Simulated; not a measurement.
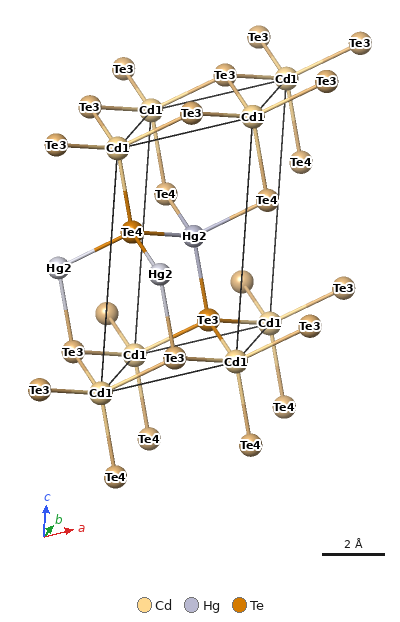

*The structure (ball-and-stick view of the reduced cell, seen slightly off an axis; neighbours outside the cell are drawn fainter; atoms are numbered from 1 in the order of the input).*

## CdHgTe$_{2}$: single-point calculation

System: CdHgTe$_{2}$ (4 atoms in the cell).
Method: DFT, HSE06, plane waves, PAW (unnamed code).

The structure was built on a prototype by a generator; it need not be a known phase. The run did not end well. The geometry comes from this level: r2SCAN (a point of a series of strains). It belongs to a series of runs on one base structure; here: uniaxial_x strain +1.2%. Figures and captions count atoms from 1; the log counts them from 0 in places.

**Input file**
```yaml
crystal:
  lattice:
    - [2.3512002222, 1.3413696455, 7.5697176259]
    - [-2.3512002222, 1.3413696455, 7.5697176259]
    - [0.0, -2.682739291, 7.5697176259]
  atoms:
    - { symbol: Cd, position: [0.9993623828, -0.0006376172, 0.0027800727] }
    - { symbol: Hg, position: [0.4998711077, 0.4998711077, 0.5008927724] }
    - { symbol: Te, position: [0.3747425268, 0.3747425268, 0.373556663] }
    - { symbol: Te, position: [0.8760239827, 0.8760239827, 0.8727704919] }
kpoints:
  mp_grid: { grid: [4, 4, 4] }
  band_path:
    path:
      - [0.0, 0.0, 0.0]
      - [-0.5, -0.5, -0.5]
      - [-0.5, -0.1876003828, -0.8123996172]
      - [-0.1876003828, 0.1876003828, -0.5]
      - [0.0, 0.0, -0.5]
      - [0.0, 0.3438001914, -0.3438001914]
      - [-0.3438001914, 0.0, -0.6561998086]
      - [-0.5, 0.0, -0.5]
      - [-0.022135, -0.022135, -0.02474]
    npoints: 1
hamiltonian:
  xc: hse06
scf:
  occupations: { method: fermi_dirac, width: 0.02 }
  n_extra_bands: 5
output:
  forces: true
  stress: true
  eigenvalues: true
  write_density: true
  write_potential: true
  elf: true
  volumetric_format: npy
```

Launched with:
```bash
dft run input.yaml --threads 4 --pin off --max-ram 3686MiB --backend cpu --events-out ev --progress --plain --runs-dir out
```

**Output**
```
Warning: output.stress: scf.convergence.dr2_threshold = 1e-7 eV (the SCF's general default) is looser than the 4e-10 eV advised for a printed stress (1e-10 eV for each atom of the cell: 4). What an SCF threshold leaves in a stress goes as its square root, and in the free energy as the threshold itself, and one threshold admits the most on a small cell: of the crystals measured, under no hybrid functional and no lock of the moments, on runs that ended without the residual-converged pass, on stresses that held no estimate of that error, the worst erred by over 100 MPa in a component at 1e-7 eV an atom and by under 5 at 1e-10. Set scf.convergence.dr2_threshold to 4e-10 eV or tighter. The threshold is an SCF's pass mark: one that does not reach it within its budget of iterations ends unconverged, or closes short of it on a stop that the run arms, and scf.convergence.dr2_threshold's page says what that costs each kind of run
Warning: output.stress: scf.exx.energy_threshold = 1e-6 eV is looser than the 4e-8 eV advised for a stress under a hybrid functional (1e-8 eV for each atom of the cell: 4). Every SCF of the exchange loop can meet its threshold on dr2 while the loop round them stops early: no threshold on dr2 bounds what that leaves in the stress. Set scf.exx.energy_threshold to 4e-8 eV or tighter. The threshold is the loop's pass mark: a loop that does not reach it within its budget of cycles ends unconverged, and scf.exx.energy_threshold's page has the law
basis.fft_grid_basis auto: the FFT boxes are laid along the combinations [[1, -1, 0], [0, 1, 0], [0, -1, 1]] of the cell's own vectors, 4.702, 8.039 and 4.661 Å long. The dense box has 32×54×32 points. Along the cell's own vectors, as sized, it would have 54×54×54, 2.85 times as many. Of the 2 symmetry operations that the crystal satisfies within crystal.symmetry.tolerance (time reversal apart; of a slab, those that keep its plane) the dense box along the cell's own vectors carries 2, and the one as laid loses 1 of those. basis.fft_grid_basis: typed keeps the cell's own vectors: state it where this run's energies or levels are differenced outside the engine with another run's, or held beside a run that keeps those vectors. Those combinations have planes normal to reciprocal vector 3, as the cell's own vectors have. Each planar average written beside output.write_density, output.write_potential has a row for each plane of the box: 32. The volumetric files lie along those combinations, not along the cell's own vectors: a cube or XSF file states them, and fields.json those of NumPy files.
scf.n_extra_bands = 5 over 36 filled bands (N_el = 72.0): the run solves 41 bands
Engine: dft, x86_64-unknown-linux-gnu
Pseudopotentials: kind: paw
Pseudopotential: Cd, paw, valence charge 20, recommended cutoff 420 eV (normal), Cd.paw
Pseudopotential: Hg, paw, valence charge 20, recommended cutoff 420 eV (normal), Hg.paw
Pseudopotential: Te, paw, valence charge 16, recommended cutoff 420 eV (normal), Te.paw
Functional definition: HSE06
  parameter a = 0.25
  parameter omega = 0.11/bohr
  exchange = pbe_x - a*pbe_x_sr(omega) + a*exact_x_sr(omega)
  correlation = pbe_c
Crystal: 4 atoms, lattice volume = 143.242 Å³
Basis set: ecut = 420 eV, 2807 PW (Γ), FFT grids on a1−a2, a2, −a2+a3, exchange–correlation on 64×108×64 points (8 copies of the dense FFT grid, shifted against one another)
Bands: 41, of which v1, the nominal top of the filled ones, is band 36 counted from 1 (35 counted from 0)
Symmetry: 2 space group operations
Space group: Cm (ITA 8), of the structure as read, at distance tolerance 5.2e-5 Å
k-points: 24 of 64 (time reversal used)
Non-local potential: Cd, projectors of the file, l = 0: 3, l = 1: 2, l = 2: 2, l = 3: 1
Non-local potential: Hg, projectors of the file, l = 0: 3, l = 1: 2, l = 2: 2, l = 3: 1
Non-local potential: Te, projectors of the file, l = 0: 2, l = 1: 2, l = 2: 2, l = 3: 2
PAW form: soft (Blöchl's): semilocal exchange-correlation on the pseudo side does not see the compensation charge
PAW frozen core: Cd, regenerated for the run's functional, and the local potential with it (the file was generated under x = pbe(κ = 0.804, μ = 0.2195149727645171), c = pbe(β = 0.06672455060314922))
PAW frozen core: Hg, regenerated for the run's functional, and the local potential with it (the file was generated under x = pbe(κ = 0.804, μ = 0.2195149727645171), c = pbe(β = 0.06672455060314922))
PAW frozen core: Te, regenerated for the run's functional, and the local potential with it (the file was generated under x = pbe(κ = 0.804, μ = 0.2195149727645171), c = pbe(β = 0.06672455060314922))
PAW one-centre angular grid: Cd, 590 points (default); XC on 64 Gauss nodes
PAW one-centre angular grid: Hg, 590 points (default); XC on 64 Gauss nodes
PAW one-centre angular grid: Te, 590 points (default); XC on 64 Gauss nodes
Initial density: superposition of atomic densities (neutral atoms: chi_scale 0, normalization atom), corrected by the library's trained network
Initial wavefunctions: pseudopotential atomic-orbital guess
Functional: x = pbe(κ = 0.804, μ = 0.2195149727645171), c = pbe(β = 0.06672455060314922), warm-up for x = pbe(κ = 0.804, μ = 0.2195149727645171) + 0.25 (exact − pbe) at short range (hse, ω = 0.20786987370883472 Å⁻¹), c = pbe(β = 0.06672455060314922); HSE06 as pw.x's `hse` composes it (authors' and Libxc's form: `xc: wpbeh`)
SCF iter   1: F=—  HF=-36028.998611 eV  |F-HF|=—  |Δ(HF+E_count)|=         —  Δρ=1.89e-3  dr2=6.76e-3  ethr=1.77e-3  ⟨swp⟩=8.4  Hψ=3985  notcnv=0
preconditioner: auto → none  [metal: Δε(μ)=0.012 eV  Ē_g=9.758 eV  σ=0.020 eV  W_gap=0.15  n_scr=28 (ndim 8)  ℏωp=18.6 eV  f_vac=0.202  D(μ)=0.89/eV (n_scr^D=2)  sad-step TF]
SCF iter   2: F=—  HF=-36028.998284 eV  |F-HF|=—  |Δ(HF+E_count)|=   3.27e-4  Δρ=8.85e-4  dr2=2.32e-3  ethr=9.40e-6  ⟨swp⟩=4.2  Hψ=2520  notcnv=0  defer=16
SCF iter   3: F=—  HF=-36028.998369 eV  |F-HF|=—  |Δ(HF+E_count)|=   8.58e-5  Δρ=4.56e-4  dr2=8.46e-4  ethr=3.22e-6  ⟨swp⟩=5.2  Hψ=2519  notcnv=0  defer=23
iter 4 solved again at ethr=7.56e-8 eV; its pass at ethr=1.17e-6 eV (dr2=5.44e-5 eV) is discarded
SCF iter   4: F=—  HF=-36028.998148 eV  |F-HF|=—  |Δ(HF+E_count)|=   2.22e-4  Δρ=1.29e-4  dr2=5.52e-5  ethr=7.56e-8  ⟨swp⟩=3.2  Hψ=4275  notcnv=0  defer=3
SCF iter   5: F=—  HF=-36028.998164 eV  |F-HF|=—  |Δ(HF+E_count)|=   1.65e-5  Δρ=6.27e-5  dr2=8.02e-6  ethr=7.56e-8  ⟨swp⟩=4.0  Hψ=2057  notcnv=0  defer=3
SCF iter   6: F=—  HF=-36028.998168 eV  |F-HF|=—  |Δ(HF+E_count)|=   3.60e-6  Δρ=1.79e-5  dr2=4.36e-7  ethr=1.11e-8  ⟨swp⟩=3.4  Hψ=2285  notcnv=0  defer=3
SCF iter   7: F=—  HF=-36028.998169 eV  |F-HF|=—  |Δ(HF+E_count)|=   1.56e-6  Δρ=8.24e-6  dr2=3.09e-7  ethr=6.06e-10  ⟨swp⟩=4.2  Hψ=2458  notcnv=0  defer=3
SCF iter   8: F=—  HF=-36028.998170 eV  |F-HF|=—  |Δ(HF+E_count)|=   4.84e-8  Δρ=2.66e-6  dr2=1.96e-8  ethr=4.30e-10  ⟨swp⟩=4.1  Hψ=2207  notcnv=0  defer=3
SCF iter   9: F=—  HF=-36028.998170 eV  |F-HF|=—  |Δ(HF+E_count)|=   2.54e-8  Δρ=8.71e-7  dr2=1.07e-9  ethr=2.72e-11  ⟨swp⟩=4.0  Hψ=2275  notcnv=0  defer=2
SCF iter  10: F=-36028.998170 eV  HF=-36028.998170 eV  |F-HF|=2.47e-10  |Δ(HF+E_count)|=   3.74e-9  Δρ=3.53e-7  dr2=1.28e-10  ethr=2.50e-12 (applied; sched 1.49e-12)  ⟨swp⟩=3.9  Hψ=2427  notcnv=0  defer=1
SCF 1 converged in 10 iterations: F = -36028.998170 eV  dr2 = 1.28e-10
  greatest PAW one-centre occupation: 1.000 electrons in one spin orbital (limit 2), on the Hg atom at site 1 (counted from 0), in its partial waves of l = 0
Initial density: handed on by an earlier stage of this run
Initial wavefunctions: those handed on with the density
Functional: x = pbe(κ = 0.804, μ = 0.2195149727645171) + 0.25 (exact − pbe) at short range (hse, ω = 0.20786987370883472 Å⁻¹), c = pbe(β = 0.06672455060314922); HSE06 as pw.x's `hse` composes it (authors' and Libxc's form: `xc: wpbeh`)
Exchange kernel: α = 0.2500, screened, ω = 0.2079 Å⁻¹, Wigner–Seitz truncation, v(0) = 1043.9322 eV·Å³, q-mesh 4×4×4, nearest image of the exchange supercell L = 18.64 Å, pair-density grid 27×54×27, without the augmentation charges, whose exchange is taken in its separable form by FFT convolution over the k-point mesh (the finest that the files' search goes to), smooth part of the exact exchange by density-matrix convolution
Frozen-core exchange: fock
iter 1 solved again at ethr=5.06e-5 eV; its pass at ethr=1.00e-1 eV (dr2=3.65e-2 eV) is discarded
SCF iter   1: F=—  HF=-36045.126295 eV  |F-HF|=—  |Δ(HF+E_count)|=         —  Δρ=6.26e-3  dr2=3.76e-2  ethr=5.06e-5  ⟨swp⟩=4.8  Hψ=4851  notcnv=0
preconditioner: auto → none  [insulator: Δε(μ)=0.369 eV  Ē_g=11.444 eV  σ=0.020 eV  W_gap=1.00  n_scr=28 (ndim 8)  ℏωp=18.6 eV  f_vac=0.201  D(μ)=0.00/eV (n_scr^D=0)]
SCF iter   2: F=—  HF=-36045.136964 eV  |F-HF|=—  |Δ(HF+E_count)|=   1.07e-2  Δρ=3.00e-3  dr2=6.09e-3  ethr=4.83e-5  ⟨swp⟩=4.1  Hψ=2661  notcnv=0
SCF iter   3: F=—  HF=-36045.136704 eV  |F-HF|=—  |Δ(HF+E_count)|=   2.60e-4  Δρ=9.17e-4  dr2=7.84e-4  ethr=8.33e-6  ⟨swp⟩=3.9  Hψ=2309  notcnv=0  defer=2
SCF iter   4: F=—  HF=-36045.136605 eV  |F-HF|=—  |Δ(HF+E_count)|=   9.92e-5  Δρ=3.09e-4  dr2=2.52e-4  ethr=1.04e-6  ⟨swp⟩=3.4  Hψ=2429  notcnv=0  defer=2
SCF iter   5: F=—  HF=-36045.136538 eV  |F-HF|=—  |Δ(HF+E_count)|=   6.67e-5  Δρ=1.08e-4  dr2=2.72e-5  ethr=3.41e-7  ⟨swp⟩=4.1  Hψ=2286  notcnv=0
SCF iter   6: F=-36045.136529 eV  HF=-36045.136530 eV  |F-HF|=8.40e-7  |Δ(HF+E_count)|=   8.28e-6  Δρ=2.75e-5  dr2=9.43e-7  ethr=3.65e-8  ⟨swp⟩=3.2  Hψ=2106  notcnv=0  defer=2
SCF 2 stopped early in 6 iterations: F = -36045.136529 eV  dr2 = 9.43e-7
  Residual-converged pass: ⟨swp⟩=4.0  Hψ=3124  notcnv=0  max |occ|·‖R‖ = 6.3e-6 eV (tolerance 6.7e-6 eV)  dr2=8.51e-7  dr2_onsite=2.06e-7  max |Δocc| = 7.3e-11
  greatest PAW one-centre occupation: 1.001 electrons in one spin orbital (limit 2), on the Hg atom at site 1 (counted from 0), in its partial waves of l = 0
hybrid outer 1: dexx = +2.493e-2 eV, tail = 1.72e-4 eV
Exchange kernel: α = 0.2500, screened, ω = 0.2079 Å⁻¹, Wigner–Seitz truncation, v(0) = 1043.9322 eV·Å³, q-mesh 4×4×4, nearest image of the exchange supercell L = 18.64 Å, pair-density grid 27×54×27, without the augmentation charges, whose exchange is taken in its separable form by FFT convolution over the k-point mesh (the finest that the files' search goes to), smooth part of the exact exchange by density-matrix convolution
Frozen-core exchange: fock
SCF iter   1: F=—  HF=-36045.136805 eV  |F-HF|=—  |Δ(HF+E_count)|=         —  Δρ=4.61e-5  dr2=1.82e-6  ethr=1.20e-6  ⟨swp⟩=4.9  Hψ=2158  notcnv=0
preconditioner: auto → none  [insulator: Δε(μ)=0.488 eV  Ē_g=11.400 eV  σ=0.020 eV  W_gap=1.00  n_scr=28 (ndim 8)  ℏωp=18.6 eV  f_vac=0.202  D(μ)=0.00/eV (n_scr^D=0)]
SCF iter   2: F=—  HF=-36045.136805 eV  |F-HF|=—  |Δ(HF+E_count)|=   5.03e-7  Δρ=2.13e-5  dr2=4.21e-7  ethr=2.47e-9  ⟨swp⟩=4.2  Hψ=2931  notcnv=0
SCF iter   3: F=—  HF=-36045.136805 eV  |F-HF|=—  |Δ(HF+E_count)|=   1.47e-8  Δρ=7.63e-6  dr2=2.38e-7  ethr=5.79e-10  ⟨swp⟩=4.3  Hψ=2644  notcnv=0  defer=2
SCF iter   4: F=—  HF=-36045.136805 eV  |F-HF|=—  |Δ(HF+E_count)|=   7.83e-8  Δρ=2.94e-6  dr2=7.20e-9  ethr=3.22e-10  ⟨swp⟩=3.8  Hψ=2154  notcnv=0  defer=11
SCF iter   5: F=—  HF=-36045.136805 eV  |F-HF|=—  |Δ(HF+E_count)|=  8.51e-10  Δρ=1.41e-6  dr2=1.34e-9  ethr=9.56e-12  ⟨swp⟩=4.2  Hψ=2909  notcnv=0  defer=17
SCF iter   6: F=-36045.136805 eV  HF=-36045.136805 eV  |F-HF|=2.91e-11  |Δ(HF+E_count)|=  8.73e-11  Δρ=3.83e-7  dr2=1.15e-10  ethr=2.37e-12 (applied; sched 1.79e-12)  ⟨swp⟩=3.9  Hψ=2164  notcnv=0  defer=22
SCF 3 converged in 6 iterations: F = -36045.136805 eV  dr2 = 1.15e-10
  Residual-converged pass: ⟨swp⟩=3.5  Hψ=2528  notcnv=0  max |occ|·‖R‖ = 2.7e-7 eV (tolerance 2.7e-7 eV)  dr2=1.17e-10  dr2_onsite=1.04e-11  max |Δocc| = 8.5e-14
```

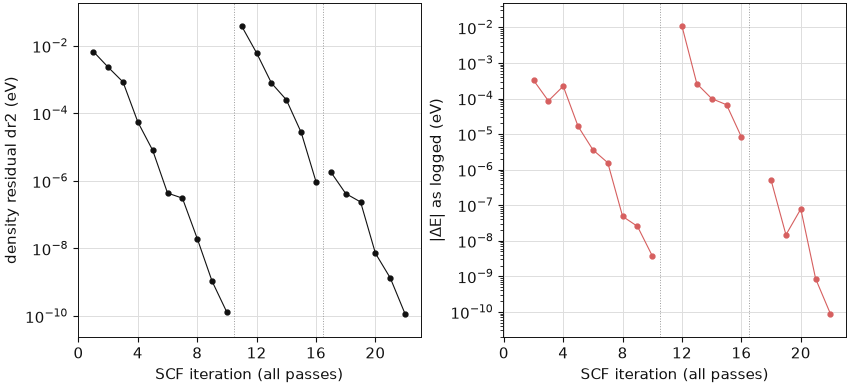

*Convergence of the self-consistent field: density residual dr2 and size of the energy change against the SCF iteration. The run starts with a semilocal functional; after that each stretch between dotted lines is one SCF of the hybrid functional between two exact rebuilds of the exchange operator by the outer loop. Early passes are stopped at a loose threshold.*

The passes take 10, 6 and 6 iterations.

```
hybrid outer 2: dexx = +8.530e-7 eV, tail = 4.63e-8 eV, Δε = 2.85e-3 eV (about 7.85e-5 eV left of the loop's levels), ΔF = 3.68e-3 eV/Å (tail 8.82e-4)
```

**What the run reported**

- outcome: stopped at the time limit
- space group (tolerance 0.01 Å): Cm (8)
- hardware: 4 threads of AMD EPYC (Zen 3), 192 GiB of memory available, shared host
- wall time: 1.8 min (CPU time 6.4 min)
- peak memory: 2.7 GiB

The run was cut off by its time limit, so the output is incomplete. Warnings of the run: the exchange loop's threshold is looser than advised for the stress; the SCF threshold is looser than advised for the printed stress.
